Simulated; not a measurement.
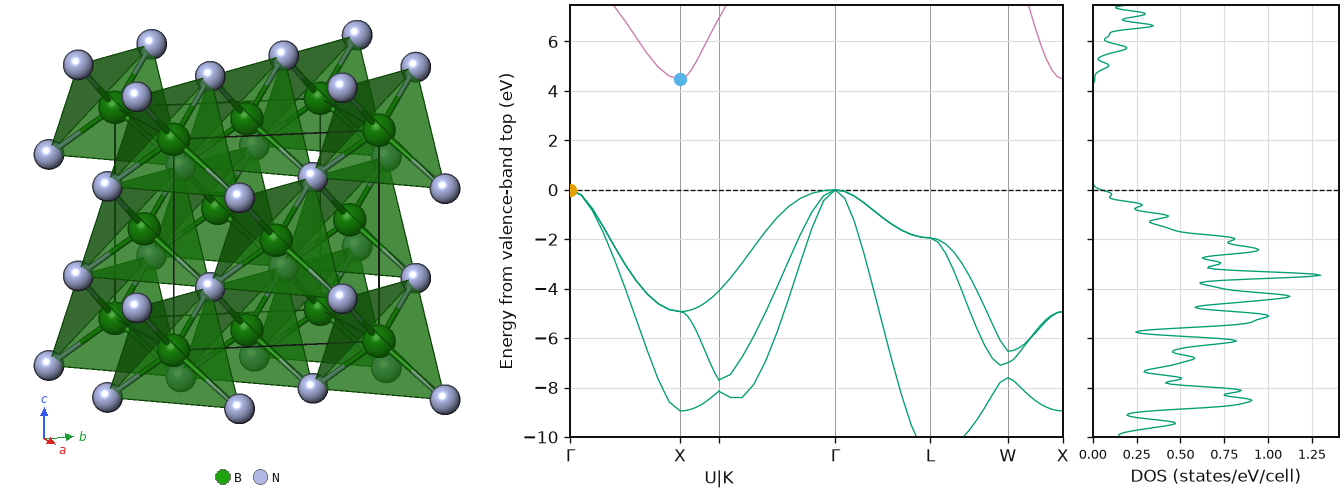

Write a caption that states what the plot shows.

Band structure and density of states of BN, space group F-43m (No. 216), 2 atoms in the cell, zincblende type, beside the structure. Computed with an electronic-structure code: DFT, PBE, plane waves, PAW, no spin polarisation, 12×12×12 k mesh, 420 eV cutoff. Energies are counted from the top of the valence band. The curve is built from the levels of the k mesh with Gaussians 0.3 eV wide, which also blur the band edges.

An insulator. The gap along this path is 4.48 eV and indirect, from the valence-band top at Γ to the conduction-band bottom at X; the smallest direct gap is 8.85 eV, at Γ. Three bands meet at the valence-band top at Γ: it is triply degenerate (spin aside).

The PBE band structure behind this (2 atoms in its input) took 0.87 s on 2 threads of Arm Neoverse V1, with a peak memory of 0.23 GiB. The host was shared with other jobs. The program was a development build.
